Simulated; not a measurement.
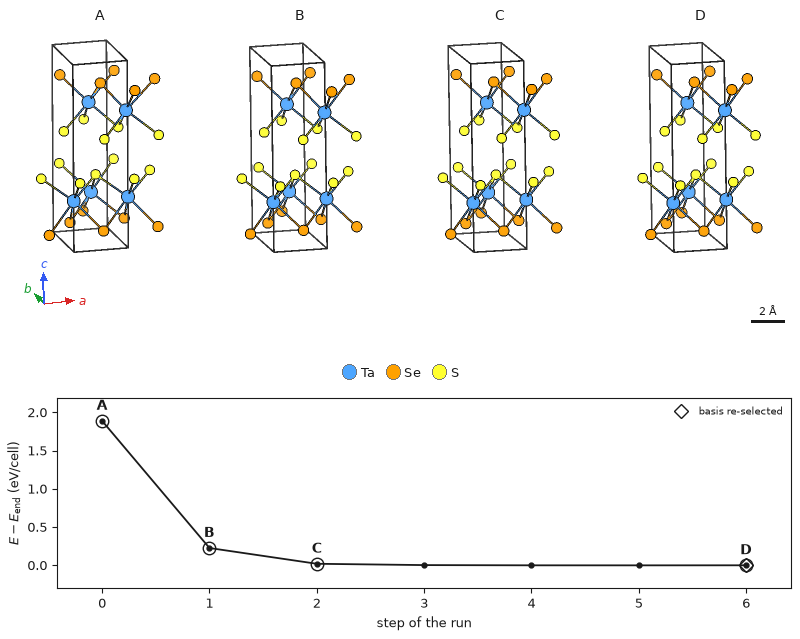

Frames of a relaxation of a crystal of TaSeS (a generated structure, set up in P1) (coarse preliminary run), marked on the history of the run. The picture is a ball-and-stick view of the cell of the calculation, seen slightly off an axis.

These are results of DFT PBE+D3(BJ), scalar-relativistic, plane waves, PAW, not measurements.

The input:
```yaml
crystal:
  lattice:
    - [3.4904634658, 0.0564010857, 0.0430436886]
    - [0.0976895461, 5.9090787159, 0.0789898209]
    - [0.1520130542, 0.161057853, 11.8737776966]
  atoms:
    - { symbol: Ta, position: [-0.0249538735, 0.0077122731, 0.7342909798] }
    - { symbol: Ta, position: [0.4663544178, 0.4800037296, 0.7388762501] }
    - { symbol: Ta, position: [0.0057475356, 0.013612313, 0.2713355309] }
    - { symbol: Ta, position: [0.5122387153, 0.5075093154, 0.2556535601] }
    - { symbol: Se, position: [0.5690350094, 0.1721752569, 0.871598188] }
    - { symbol: Se, position: [1.0124301399, 0.668408063, 0.874967776] }
    - { symbol: Se, position: [1.0574722039, 0.3391099086, 0.1212023161] }
    - { symbol: Se, position: [0.4787083979, 0.8177215186, 0.1218711023] }
    - { symbol: S, position: [0.9510692694, 0.3235119602, 0.6113941413] }
    - { symbol: S, position: [0.5160962821, 0.8494364079, 0.6068014661] }
    - { symbol: S, position: [0.4626133636, 0.1506419169, 0.3885612855] }
    - { symbol: S, position: [0.9931885387, 0.6701573366, 0.4034474038] }
basis:
  ecutwfc: 420
kpoints:
  mp_grid: { grid: [6, 4, 2] }
hamiltonian:
  xc: pbe
  dispersion: d3bj
scf:
  occupations: { method: gaussian, width: 0.2 }
  lower_state_search: "off"
output:
  forces: true
  stress: true
  eigenvalues: true
relax:
  adjacent_minimum: "off"
  f_tol: 0.025
  max_steps: 60
  cell: { stress_tol: 0.25 }
```

Command:
```bash
dft run input.yaml --threads 4 --pin off --max-ram 8192MiB --backend cpu --events-out ev --progress --plain --runs-dir out
```

What happens along the run?

Answer. The atom that moves furthest relative to the cell is Se5 (0.26 Å in a general direction near −a). Largest moves by element: Se 0.26 Å, S 0.19 Å, Ta 0.17 Å. The volume changes by −2.8 %, with a 3.491 → 3.396 Å (−2.7 %), b 5.910 → 5.863 Å (−0.8 %), c 11.876 → 11.951 Å (+0.6 %), α 88.4° → 90.4°, β 88.5° → 90.0°, γ 88.1° → 90.0°. Some distances before and after: Ta1–Se5 2.880 → 2.593 Å, Ta1–Se5 (another image) 2.343 → 2.593 Å, Ta1–Ta2 3.638 → 3.390 Å, Ta2–Se6 2.807 → 2.594 Å. Bond angles that change, for instance: Se5–Ta2–S10 166.4° → 176.5°, Se5–Ta1–S10 86.5° → 95.5°, Se8–Ta3–S11 167.6° → 176.5°. The space group (tolerance 0.01 Å) goes from P1 (No. 1) to C2/m (No. 12). The energy falls by 1.889 eV per cell of the calculation in 5 accepted moves (6 points after the start). Largest force component: 3.1 eV/Å at the start, 0.017 eV/Å at the end. Pressure: −0.10 GPa at the start and −0.10 GPa at the end. At 1 point the geometry stayed and the basis and grid were re-selected for the new cell (energy shift of 0.7 meV per cell of the calculation at most each time). Cost: 110 s on 4 threads of Arm Neoverse V1, with other jobs on the host, peak memory 0.94 GiB. From step 0 to 1: S12 moves most (0.19 Å), volume −3.1 %, energy −1.663 eV per cell of the calculation. From step 1 to 2: S11 moves most (0.16 Å), volume +0.9 %, energy −0.206 eV per cell of the calculation. From step 2 to 6: S11 moves most (0.07 Å), volume −0.6 %, energy −19.9 meV per cell of the calculation.

| step | E − E(0), meV/atom | largest force component, eV/Å | pressure, GPa | volume, Å³/atom | note |
| --- | --- | --- | --- | --- | --- |
| 0 | 0.00 | 3.1179 | -0.10 | 20.396 |  |
| 1 | -138.59 | 0.9294 | 1.24 | 19.773 |  |
| 2 | -155.77 | 0.2563 | 0.13 | 19.945 |  |
| 3 | -157.20 | 0.0964 | -0.26 | 19.907 |  |
| 4 | -157.45 | 0.0406 | 0.11 | 19.818 |  |
| 5 | -157.48 | 0.0173 | -0.10 | 19.827 |  |
| 6 | -157.43 | 0.0173 | -0.10 | 19.827 | same geometry, new basis |
